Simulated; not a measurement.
## Energy of CuO along an even scaling of the cell

System: CuO (F-43m, 2 atoms in the cell).
Method: Kohn-Sham DFT of a periodic cell, PBEsol, built-in PAW, no spin polarisation.

The 6 runs differ only in the geometry, by an even scaling of the cell at fixed fractional positions. The structure was built on a prototype by a generator; it need not be a known phase.

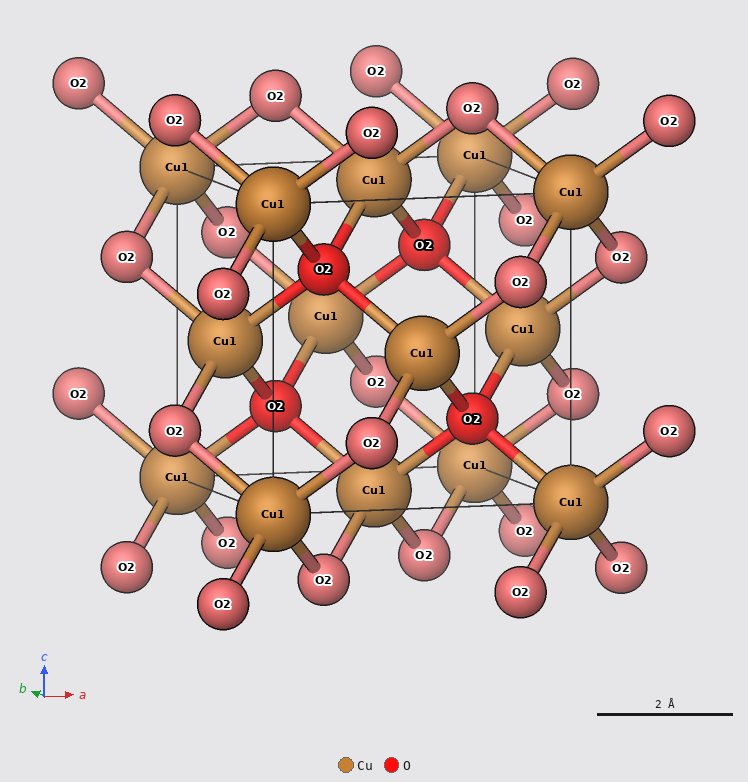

Figure 1. The structure of run 4 (ball-and-stick view of the cell 4 times as large as that of the calculation, set on its symmetry axes, seen slightly off an axis; neighbours outside the cell are drawn fainter; atoms are numbered from 1 in the order of the input).

**Input of run 4**
```yaml
crystal:
  lattice:
    - [0.0, 2.32725273, 2.32725273]
    - [2.32725273, 0.0, 2.32725273]
    - [2.32725273, 2.32725273, 0.0]
  atoms:
    - { symbol: Cu, position: [0.0, 0.0, 0.0] }
    - { symbol: O, position: [0.25, 0.25, 0.25] }
hamiltonian:
  xc: pbesol
  pseudopotentials: { kind: paw }
kpoints:
  mp_grid: { grid: [10, 10, 10] }
scf:
  occupations: { method: fermi_dirac, width: 0.05 }
output:
  forces: true
  stress: true
  eigenvalues: true
```

Command:
```bash
dft run input.yaml --threads 2 --pin off --max-ram 5632MiB --backend cpu --events-out ev --progress --plain --runs-dir out
```

Run 2 differs from it as follows:
```diff
-    - [0.0, 2.32725273, 2.32725273]
-    - [2.32725273, 0.0, 2.32725273]
-    - [2.32725273, 2.32725273, 0.0]
+    - [0.0, 2.2957995131, 2.2957995131]
+    - [2.2957995131, 0.0, 2.2957995131]
+    - [2.2957995131, 2.2957995131, 0.0]
```

**Results, with one run withheld**

```tsv
run	volume per atom (Å³)	free energy per atom, from the lowest run given (meV)	pressure (GPa)
1	11.848	0.00	−9.73
2	12.100	?	?
3	12.353	37.47	−13.88
4	12.605	60.72	−15.57
5	12.857	86.38	−17.05
6	13.109	114.25	−18.35
```

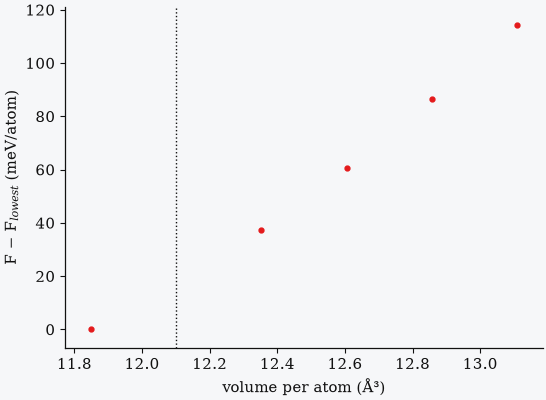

Figure 2. Free energy per atom of the runs given; the dotted line marks run 2.

Estimate the energy of run 2 from the others.

A cubic polynomial in V^(−2/3) (the Birch–Murnaghan form), fitted to the 5 runs given, misses them by at most 0.02 meV per atom. With x = V^(−2/3) − 0.18525 Å⁻², it reads F = 54.636 − 9625.7 x + 2.7352e+05 x² + 7.7195e+05 x³ (meV per atom). At run 2 it gives 17.05 meV per atom, and the run itself gives 17.15. The slope of the fit gives a pressure −dF/dV of −11.94 GPa there, and the run prints −11.94 GPa. The fit has no minimum inside this range.

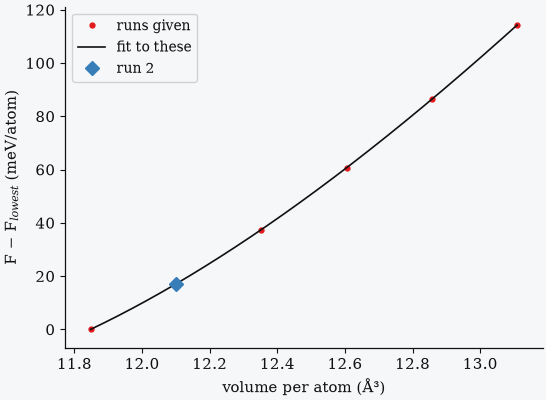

Figure 3. The fit and the withheld run.

**Output, shortened to warnings, some set-up lines, iterations and results (run 2)**
```
Basis set: ecut = 420 eV, 459 PW (Γ), exchange–correlation on 48×48×48 points (8 copies of the dense FFT grid, shifted against one another)
Symmetry: 24 space group operations
k-points: 47 of 1000 (time reversal used)
Initial density: superposition of atomic densities (neutral atoms: chi_scale 0, normalization atom), corrected by the library's trained network
[...]
SCF iter   1: F=—  HF=-7147.880813 eV  |F-HF|=—  |Δ(HF+E_count)|=         —  Δρ=1.74e-2  dr2=4.36e-2  ethr=1.77e-3  ⟨swp⟩=5.9  Hψ=3590  notcnv=0
SCF iter   2: F=—  HF=-7147.883550 eV  |F-HF|=—  |Δ(HF+E_count)|=   2.74e-3  Δρ=1.83e-2  dr2=3.89e-2  ethr=1.74e-4  ⟨swp⟩=2.1  Hψ=1929  notcnv=0
SCF iter   3: F=—  HF=-7147.868979 eV  |F-HF|=—  |Δ(HF+E_count)|=   1.46e-2  Δρ=3.91e-3  dr2=2.10e-3  ethr=1.56e-4  ⟨swp⟩=2.2  Hψ=1559  notcnv=0
SCF iter   4: F=—  HF=-7147.868363 eV  |F-HF|=—  |Δ(HF+E_count)|=   6.15e-4  Δρ=1.21e-3  dr2=2.33e-4  ethr=8.40e-6  ⟨swp⟩=2.2  Hψ=1181  notcnv=0
SCF iter   5: F=—  HF=-7147.868318 eV  |F-HF|=—  |Δ(HF+E_count)|=   4.51e-5  Δρ=4.70e-4  dr2=4.00e-5  ethr=9.31e-7  ⟨swp⟩=2.4  Hψ=997  notcnv=0
SCF iter   6: F=—  HF=-7147.868312 eV  |F-HF|=—  |Δ(HF+E_count)|=   6.51e-6  Δρ=2.06e-4  dr2=7.06e-6  ethr=1.60e-7  ⟨swp⟩=1.0  Hψ=799  notcnv=0
SCF iter   7: F=—  HF=-7147.868311 eV  |F-HF|=—  |Δ(HF+E_count)|=   8.70e-7  Δρ=2.85e-5  dr2=1.15e-7  ethr=2.83e-8  ⟨swp⟩=1.1  Hψ=814  notcnv=0
SCF iter   8: F=-7147.868311 eV  HF=-7147.868311 eV  |F-HF|=5.55e-10  |Δ(HF+E_count)|=   2.52e-9  Δρ=1.54e-6  dr2=3.26e-10  ethr=4.00e-10  ⟨swp⟩=4.2  Hψ=2600  notcnv=0
SCF 1 converged in 8 iterations: F = -7147.868311 eV  dr2 = 3.26e-10
SCF converged after 8 iterations
Free energy (F): -7147.868311 eV
Harris-Foulkes:  -7147.868311 eV  (|F-HF|=5.55e-10)
Internal energy: -7147.845675 eV  (E = F + TS)
E sigma→0 (E₀):  -7147.856993 eV
Entropy (-TS):   -0.022635 eV (-11.318 meV/atom)
Fermi energy:    8.813972 eV
--- Per-component energies (eV) ---
  E_band       = -494.569362
  E_kinetic    = 467.398598
  E_local      = -5244.454610  (includes V_loc(G=0)·N_el)
  E_nonlocal   = 442.091639
  E_hartree    = 2264.271635
  E_xc         = -158.790299
  E_vxc        = -204.801949  (∫ρ·V_xc dr)
  E_paw        = -1777.768086  (= ΣΔE_a)
  E_vpaw       = -483.348999  (= ΣTr[D̂ρ^β])
  E_aug_tail   = 0.002845  (compensation charges beyond the density's cutoff)
  E_ewald      = -3140.838889
  E_core_change = 0.241490  (= ΣΔE_core)
  E_smearing   = -0.022635  (= −TS)
  E_closure    = -0.000000  (closes the sum)
  Σ components = -7147.868311   (vs F -7147.868311, Δ=0.00e0)
--- Forces (eV/Å), atoms counted from 1 ---
  atom   1  Cu     0.00000000    -0.00000000     0.00000000
  atom   2  O      0.00000000    -0.00000000    -0.00000000
  max |Σ_I F_I| component: 1.04e-16 eV/Å
--- Stress (GPa, compression-positive) ---
      -11.942563       0.000000       0.000000
        0.000000     -11.942563       0.000000
        0.000000       0.000000     -11.942563
  P = ⅓ Tr σ = -11.9426 GPa (-119.426 kbar)
```

Notes: The run has no spin polarisation, so a magnetic state may lie lower.

Cost: 6 timed runs behind this (PBEsol single point; inputs of 2 atoms) needed 1.1 to 1.2 s of wall time each (median 1.1 s), on 2 threads of Arm Neoverse V1. The hosts were shared with other jobs. The program was a development build.
